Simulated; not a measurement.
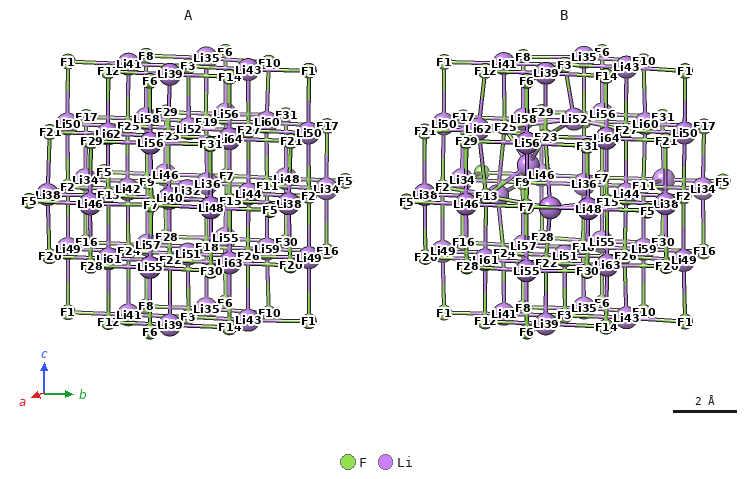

Two geometries of a defect cell of composition F31Li33 (cell charge +1), drawn at one scale. One is the start of a relaxation, the other its converged end. A ball-and-stick model of the atoms within 5.8 Å of the atom that moves most (axes of the cell of the calculation (origin shifted)), seen slightly off an axis.

All numbers below come from DFT, PBEsol, PAW, plane waves. (plane-wave cutoff 420 eV; k-point mesh 1 × 1 × 1; mesh shifted by (0.25, 0.25, 0.25); collinear spin; atoms relaxed in a fixed cell; force threshold 0.03 eV/Å; at most 80 steps)

Question: Which geometry has the lower energy?

Answer: Structure B is the relaxed one. The energy falls by 4.343 eV per cell of the calculation in 11 geometry steps. Largest force component: 2.8 eV/Å at the start, 0.024 eV/Å at the end. The largest move is that of Li32, 1.54 Å along [1 −1 1]. By element the largest moves are Li 1.54 Å, F 0.09 Å. The cell stays as it was. Some distances before and after: Li32–Li62 3.456 → 2.188 Å, Li32–Li44 2.031 → 3.242 Å, Li32–Li36 2.037 → 3.243 Å, F13–Li32 2.826 → 1.761 Å. New near contacts form, among them: F13–Li32 (2.83 → 1.76 Å), F23–Li32 (2.82 → 1.76 Å), F25–Li32 (2.81 → 1.76 Å). Bond angles that change, for instance: F24–Li42–F25 178.7° → 158.5°, F9–Li42–F13 178.5° → 158.5°, F19–Li52–F23 177.4° → 158.6°.

Limits of the set-up: the periodic images lie only 8.0 Å apart, so the values are limited by the cell's size; the cell is charged, on a uniform background, and energies carry no finite-size correction.

Timing: the PBEsol relaxation behind this (64 atoms in its input) needed 94 s of wall time on 7 threads of Arm Neoverse V2. Launch command: `dft run in.yaml --threads 7 --pin off --max-ram 13300MiB --runs-dir r --events-out ev --progress --plain`. The host was shared, so the time is rough. The program was a development build.
